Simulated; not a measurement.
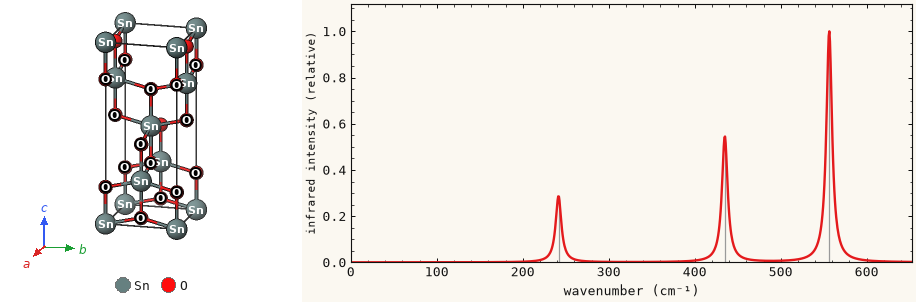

Plotted: infrared spectrum of the zone-centre phonons for SnO₂, space group I4_1/amd (No. 141) (cell built by us, not taken from a database). Lines are broadened by Lorentzians of 8 cm⁻¹ full width; the spectrum is scaled to its strongest line. These are zero-field (TO) frequencies; inactive modes don't show. The conventional cell is drawn beside the plot.

Structure:
```yaml
crystal:
  lattice:
    - [-2.00583, 2.00583, 5.12441]
    - [2.00583, -2.00583, 5.12441]
    - [2.00583, 2.00583, -5.12441]
  atoms:
    - { symbol: Sn, position: [0.00000, 0.00000, 0.00000] }
    - { symbol: Sn, position: [0.75000, 0.25000, 0.50000] }
    - { symbol: O, position: [0.95291, 0.45291, 0.50000] }
    - { symbol: O, position: [0.20291, 0.20291, 0.00000] }
    - { symbol: O, position: [0.54709, 0.04709, 0.50000] }
    - { symbol: O, position: [0.79709, 0.79709, 0.00000] }
```

How it was computed, with an electronic-structure code: perturbation theory at the zone centre of a relaxed insulator, optical modes (intensities summed over a level), dielectric tensors and Born charges, a negative frequency is imaginary, spin-unpolarised plane waves. Level: PBEsol.

- periodic directions: 3
- potentials: PAW
- wave cutoff: 420 eV
- k mesh: 8×8×8

Which are the strongest infrared lines?

Answer. The strongest infrared line is at 556.4 cm⁻¹, followed by 435.0 (55 % of it) and 241.6 (29 % of it).

Caveats: empty bands loosely converged; reference bands not vouched for.

Time and hardware: the PBEsol phonon run behind this took 96 s of wall time on one NVIDIA H100 GPU, with 2 threads of AMD EPYC 7R13 (Zen 3). The host was shared, and the program was a development build.
